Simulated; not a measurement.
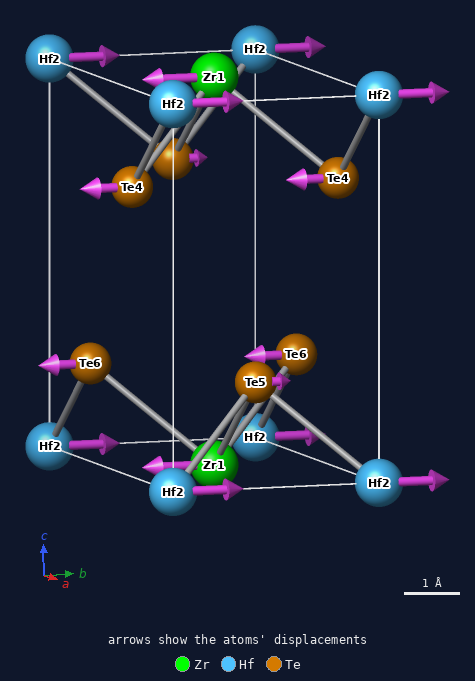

One vibrational mode of solid HfZrTe₄ (a generated structure) at the zone centre. The pink arrows are the displacements of the atoms (eigenvector over the root of the mass), of arbitrary overall length and sign. The picture is a ball-and-stick view of the cell of the calculation, seen slightly off an axis.

Computed with an electronic-structure code, DFT PBE, scalar-relativistic, plane waves, PAW. Settings: plane-wave cutoff 420 eV; k-point mesh 6 × 10 × 6; occupations fermi dirac; smearing width 0.15 eV; no spin polarisation.

The frequencies depend somewhat on the k-mesh and the smearing.

**What mode is this, and where does it lie in the spectrum?**

This is the A_u mode at 66 cm⁻¹, optical level 2 of 15, counted from below, infrared-active by symmetry. The Zr and Te (2m) sublattices move against the Hf and Te (2n) sublattices, along b; it mainly bends the Te–Zr, Hf–Te bonds; the kinetic energy is shared as Hf 41 %, Te 37 %, Zr 22 %. In this calculation the crystal has no gap, so free carriers would screen its infrared response.

Limits of the set-up: without a dispersion correction the spacing of layers or molecules that only dispersion holds together is unreliable.

Timing: the PBE phonon run behind this needed 21 min of wall time on 4 threads of Arm Neoverse V2, with a peak memory of 4 GiB. Launch command: `dft run input.yaml --threads 4 --pin off --max-ram 8192MiB --backend cpu --events-out ev --progress --plain --runs-dir out`. The host was shared, so the time is rough. The program was a development build.
